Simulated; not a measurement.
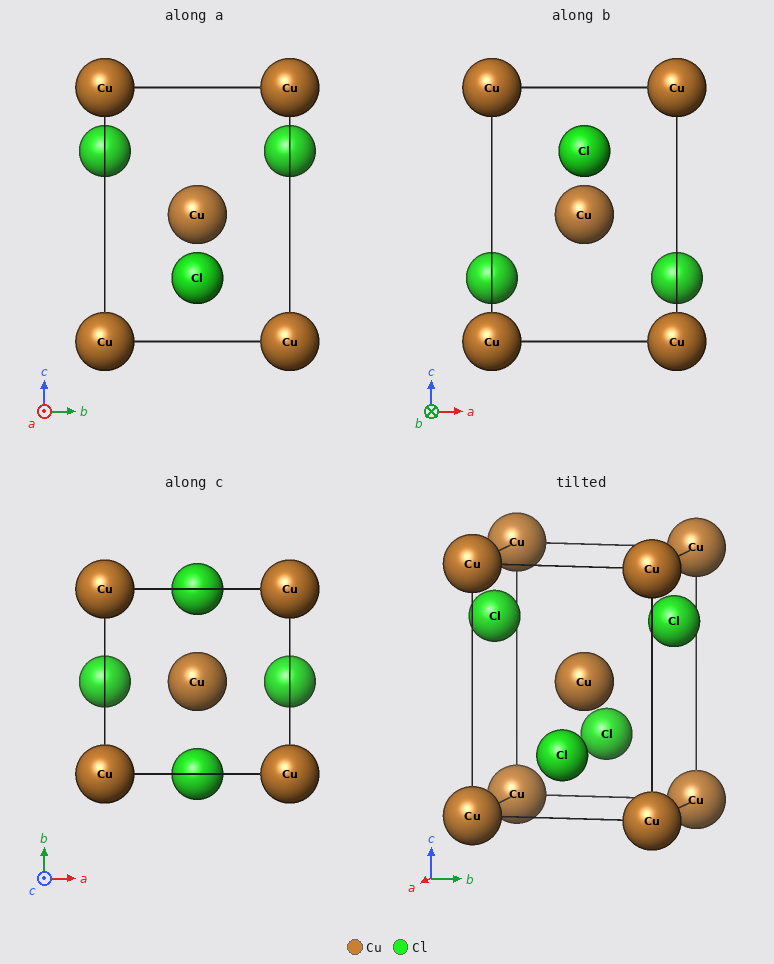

The image is a spheres-only drawing of a crystal, viewed along the a axis, along the b axis, along the c axis and slightly off an axis. The wireframe shows the conventional unit cell.

Lattice parameters: a = 3.9505 Å, b = 3.9505 Å, c = 5.4242 Å, α = 90.000°, β = 90.000°, γ = 90.000°.

Convert the drawing into a CIF with its space group and independent sites.

Answer.
```cif
data_structure
_symmetry_space_group_name_H-M 'I -4 m 2'
_symmetry_Int_Tables_number 119
_cell_length_a 3.9505
_cell_length_b 3.9505
_cell_length_c 5.4242
_cell_angle_alpha 90.000
_cell_angle_beta 90.000
_cell_angle_gamma 90.000
_cell_volume 84.65
loop_
_atom_site_label
_atom_site_type_symbol
_atom_site_symmetry_multiplicity
_atom_site_Wyckoff_symbol
_atom_site_fract_x
_atom_site_fract_y
_atom_site_fract_z
_atom_site_occupancy
Cu1 Cu 2 a 0.0000 0.0000 0.0000 1
Cl1 Cl 2 c 0.5000 0.0000 0.7500 1
```

The starting point was a structure type filled with these elements by a generator (whether the compound takes this form wasn't checked). The cell was then strained or its atoms displaced on purpose. An electronic-structure calculation with the program was run on it.

Timing: the run behind this (2 atoms in its input) took 34 s on one thread (processor not recorded). Command: `dft run input.yaml --threads 1 --pin off --max-ram 2048MiB --backend cpu --events-out ev --progress --plain --runs-dir out`. The program was a development build.
